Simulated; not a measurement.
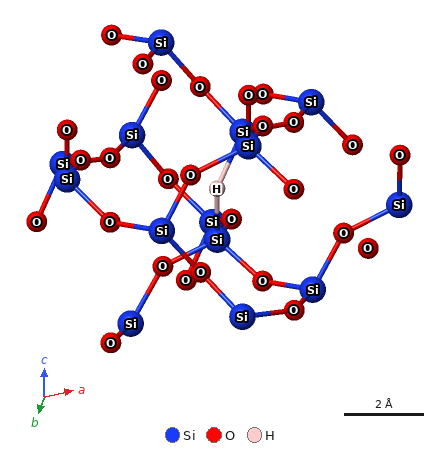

This is the input geometry for a relaxation of a defect cell of composition Si$_{24}$O$_{47}$H (cell charge −1). The picture is a ball-and-stick view of the atoms within 5.0 Å of the atom that moves most (axes of the cell of the calculation, reduced to other axes (origin shifted)), seen from a free direction. Lengths and directions refer to the drawn axes.

These are results of DFT, PBEsol, PAW, plane waves, not measurements.

Set-up: plane-wave cutoff 420 eV; k-point mesh 1 × 1 × 1; mesh shifted by (0.25, 0.25, 0.25); no spin polarisation; atoms relaxed in a fixed cell; force threshold 0.03 eV/Å; at most 80 steps.

```
CELL_PARAMETERS angstrom
9.90164 0.00000 0.00000
-4.95082 8.57507 0.00000
0.00000 0.00000 10.88588
ATOMIC_POSITIONS crystal
Si 0.23673 0.00284 0.16670
Si 0.23636 0.99877 0.66795
Si 0.23278 0.49535 0.16518
Si 0.23170 0.49911 0.66759
Si 0.73917 0.00433 0.16938
Si 0.73559 0.00082 0.66557
Si 0.73448 0.50117 0.16477
Si 0.73549 0.49973 0.66860
Si 0.00502 0.23542 0.33153
Si 0.99990 0.23683 0.83230
Si 0.00276 0.73666 0.33168
Si 0.00323 0.73485 0.83484
Si 0.50341 0.23746 0.33592
Si 0.50344 0.23788 0.82991
Si 0.50157 0.73259 0.33334
Si 0.50207 0.73838 0.83155
Si 0.26104 0.26246 0.00047
Si 0.26530 0.26642 0.50117
Si 0.26359 0.75977 0.99915
Si 0.26764 0.76590 0.49856
Si 0.76362 0.26426 0.00053
Si 0.76309 0.26598 0.49763
Si 0.76460 0.76397 0.00066
Si 0.76785 0.76591 0.49977
O 0.20317 0.12914 0.10602
O 0.20296 0.13089 0.60519
O 0.20558 0.63395 0.10390
O 0.20633 0.63391 0.60802
O 0.70618 0.13579 0.11006
O 0.70297 0.13055 0.60702
O 0.70645 0.63300 0.10757
O 0.70601 0.63651 0.60688
O 0.36317 0.07253 0.27084
O 0.36179 0.07094 0.77233
O 0.36827 0.57858 0.27811
O 0.36869 0.57702 0.77273
O 0.86847 0.07393 0.27436
O 0.86762 0.07442 0.77169
O 0.86818 0.57440 0.27489
O 0.86671 0.57222 0.77437
O 0.42647 0.29442 0.93980
O 0.42760 0.79111 0.44006
O 0.42658 0.79184 0.94459
O 0.92854 0.29404 0.43819
O 0.92843 0.29531 0.93792
O 0.92493 0.79251 0.44068
O 0.92628 0.79254 0.94193
O 0.13388 0.20477 0.39230
O 0.13172 0.20667 0.89410
O 0.13143 0.70571 0.39393
O 0.13506 0.70878 0.89102
O 0.63696 0.20499 0.39196
O 0.63095 0.20214 0.89247
O 0.63418 0.70562 0.39302
O 0.63323 0.70594 0.89336
O 0.07182 0.36791 0.22501
O 0.07547 0.37195 0.72522
O 0.06997 0.86075 0.22346
O 0.07290 0.86607 0.72536
O 0.57672 0.36659 0.22835
O 0.57250 0.36479 0.72287
O 0.57333 0.86685 0.22633
O 0.57477 0.86408 0.72596
O 0.29212 0.42456 0.06113
O 0.29232 0.42076 0.55844
O 0.28852 0.92431 0.05955
O 0.29497 0.92383 0.55922
O 0.79381 0.42458 0.05733
O 0.79520 0.43064 0.56130
O 0.79345 0.92343 0.05954
O 0.79049 0.92401 0.56126
H 0.42851 0.29487 0.44032
```

**What does the optimiser find from here?**

The atom that moves furthest is H72 (1.43 Å roughly along [−2 −1 −2]). Largest moves by element: H 1.43 Å, O 0.43 Å, Si 0.41 Å. The cell stays as it was. Near-neighbour distances that change, for instance: Si13–H72 1.608 → 2.702 Å, Si13–Si18 3.091 → 2.466 Å, Si18–O65 1.545 → 1.722 Å, Si18–O48 1.636 → 1.751 Å. New near contacts form, among them: Si13–Si18 (3.09 → 2.47 Å). Near contacts open, among them: Si13–H72 (1.61 → 2.70 Å). Bond angles that change, for instance: O48–Si18–H72 107.7° → 165.1°, O48–Si18–O65 111.9° → 89.6°, O65–Si18–H72 109.0° → 87.6°. After 25 geometry steps the energy has fallen by 3.977 eV per cell of the calculation. The largest force component goes from 4.2 to 0.021 eV/Å. The run took 15 s on 1 × NVIDIA GB200 with 8 threads of Arm Neoverse-V2, peak memory 1.7 GiB.

After the run, drawn alike:

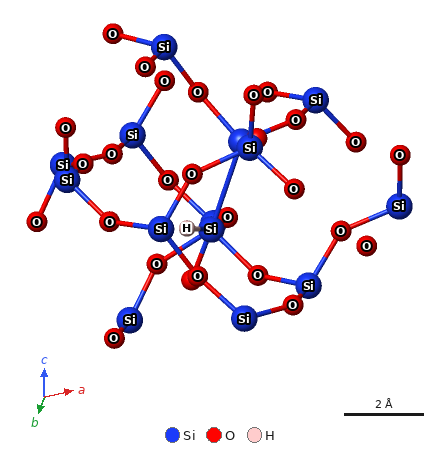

Limits of the set-up: the cell is charged, on a uniform background, and energies carry no finite-size correction.
